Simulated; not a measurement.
```
Zr Hf Te
1.0
     6.88902    0.00000    0.00465
     0.00000    7.94350    0.00000
    -0.00662    0.00000    7.07776
Zr Hf Te
3 1 8
Direct
  0.00000 0.25042 0.00000
  0.00000 0.74958 0.00000
  0.50000 0.50000 0.00000
  0.50000 0.00000 0.00000
  0.16681 0.50000 0.25433
  0.66597 0.24849 0.25297
  0.16922 0.00000 0.25276
  0.66597 0.75151 0.25297
  0.33403 0.24849 0.74703
  0.83078 0.00000 0.74724
  0.33403 0.75151 0.74703
  0.83319 0.50000 0.74567
```

Space group P2/m; a structure generated by program, which may or may not match a known phase.

Theory: DFT PBE, scalar-relativistic, plane waves, PAW.

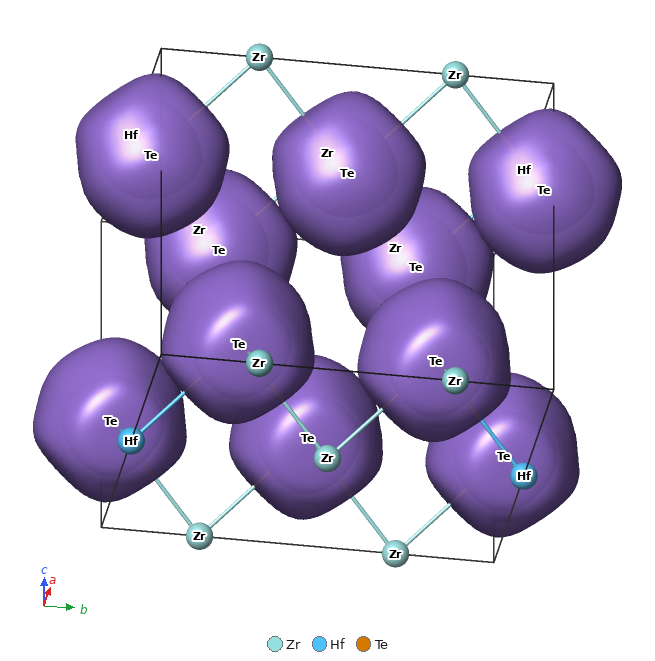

HfZr$_{3}$Te$_{8}$. Isosurface of the electron localisation function at 0.55 (purple), seen at an oblique angle. Only the valence region is drawn (cores and ρ < 0.01 e/Å³ removed). Sticks mark near contacts.

Core electrons are frozen (PAW), and the valence fields are smoothed inside the atomic spheres.

Q: Identify the bonds, lone pairs and shells in this picture.

A: The ELF exceeds this value in eight regions wrapped around Te (the valence shell of each), counted in one cell of 12 atoms. Regions shared between cells count once.

Values along some short contacts:
Hf–Te (2.90 Å): the ELF peaks at about 0.70 in the valence shell of Te, 1.3 Å from its nucleus, and is about 0.55 at the midpoint. Zr–Te (2.91 Å): the ELF peaks at about 0.70 in the valence shell of Te, 1.3 Å from its nucleus, and is about 0.55 at the midpoint.

Q: Does the calculation give a band gap?

A: It is metallic or semimetallic at this level of theory: no gap opens.

Timing: the PBE single point behind this (12 atoms in its input) took 6.5 min of wall time on 4 threads of Intel Xeon at 2.5 GHz (Skylake/Cascade Lake), with a peak memory of 5 GiB. The command was `dft run input.yaml --threads 4 --pin off --max-ram 8192MiB --backend cpu --events-out ev --progress --plain --runs-dir out`. The host was shared, so the time is rough. The program was a development build.
